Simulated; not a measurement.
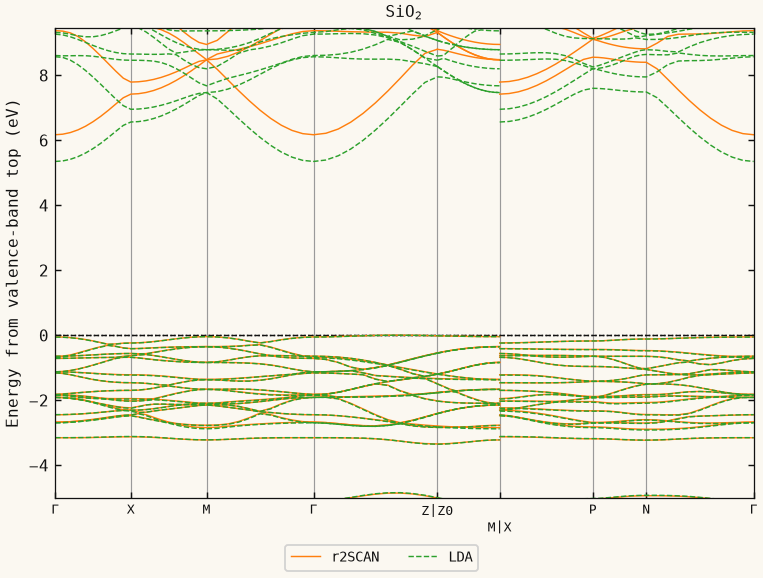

Band structures of SiO₂, space group I4mm, 12 atoms in the cell, by two methods on the same cell. Each is counted from its own valence-band top.

Q: How do the methods compare?

A: r2SCAN gives a gap of 6.17 eV along the path and LDA gives a gap of 5.35 eV along the path. Over the top 3 filled bands the two differ by 0.01 eV on average.

Settings. r2SCAN: DFT r2SCAN, scalar-relativistic, plane waves, PAW, no spin polarisation, 6×6×6 k mesh, 500 eV cutoff, Gaussian smearing of 0.02 eV. LDA: DFT LDA, scalar-relativistic, plane waves, PAW, no spin polarisation, 6×6×6 k mesh, 420 eV cutoff, Gaussian smearing of 0.02 eV.

The structure is an invented one, so it need not be a known or stable phase.

Time and hardware: one of the runs behind this, the r2SCAN single point, took 4.3 min of wall time on one thread of Intel Xeon Platinum 8259CL (Skylake/Cascade Lake). Shared host; development build.
